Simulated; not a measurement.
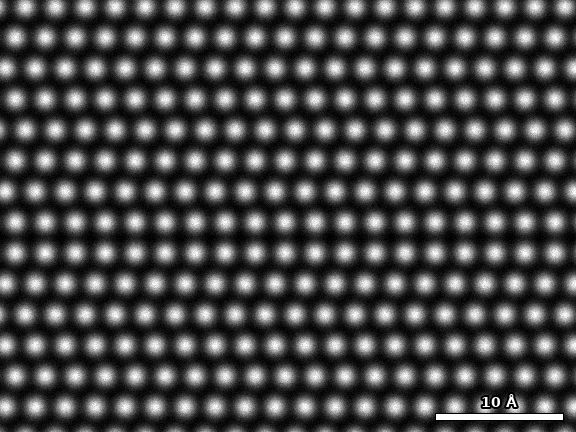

Dark-field STEM-like image of W (P6_3/mmc, No. 194) along [100]. Simulation: incoherent imaging, intensity Z^1.6 per atom, probe width 1.27 Å, thin sample. The probe carries 25 % of its weight in a tail 2.5 times as wide. Shot noise was added.

One planar defect was built into the perfect crystal by geometry alone, without relaxation. Host structure: the geometry relaxed with the program, DFT, r2SCAN, plane waves (500 eV) with PAW, scalar-relativistic; the starting structure was generated, so it need not be a known form of this composition.

Question: Where does the periodic pattern break, and how?

Answer: A planar fault (a stacking fault) runs horizontally about 19 Å below the top edge. The part above it is shifted along the boundary by 1/3 of the 2.39 Å repeat of the rows (0.8 Å to the right, the same as 1.6 Å to the left); both parts keep the same orientation.

The r2SCAN relaxation behind this (4 atoms in its input) took 2.5 min of wall time on one thread of Intel Xeon Platinum 8259CL (Skylake/Cascade Lake). The host was shared with other jobs. The program was a development build.
